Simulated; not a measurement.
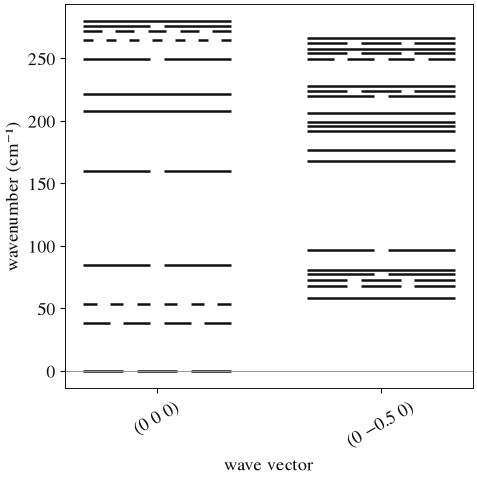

Plotted: phonon frequencies at several wave vectors (in fractions of the reciprocal vectors of the given cell). Imaginary frequencies are drawn as negative.

How it was computed, with an electronic-structure code: harmonic phonon frequencies at the irreducible points of a q mesh with atoms at rest in the given cell, q in fractions of the reciprocal cell vectors, no long-range term at q = 0, imaginary frequencies are negative, the first points where there are many; plane waves with PAW datasets. Level: PBE, no spin polarisation.

### For which of these solids was it computed?
A. BeH₂, P2_1 (No. 4), 8.7 Å³/atom
B. Ge, P6_3/mmc (No. 194), 23.9 Å³/atom
C. YbI₂, P-6m2 (No. 187), 66.7 Å³/atom
D. Ca₃PbO, Pm-3m (No. 221), 23.1 Å³/atom

B, Ge: modes from 0.0 to 279.6 cm⁻¹. The others give: Ca₃PbO, modes from 0.0 to 361.3 cm⁻¹; YbI₂, modes from 0.0 to 126.7 cm⁻¹; BeH₂, modes from 0.0 to 2217.7 cm⁻¹.

For BeH₂, limits of the calculation: vibrations at or below zero.

For Ca₃PbO, limits of the calculation: levels loosely converged; metal sensitive to the k mesh; unresolved pair at count.

For Ge, limits of the calculation: a crossing between the sampled k points may be missed.

For YbI₂, limits of the calculation: f shell without U; phonon dipole term of periodic stack.

Time and hardware: 4 timed runs behind this (PBE phonon) needed 9.8 to 35 min of wall time each, on 1 to 4 threads of various AMD EPYC, Arm Neoverse and Intel Xeon processors. Launch command of the longest: `dft run input.yaml --threads 1 --pin off --max-ram 2560MiB --backend cpu --events-out ev --progress --plain --runs-dir out`. The hosts were shared, and the program was a development build.
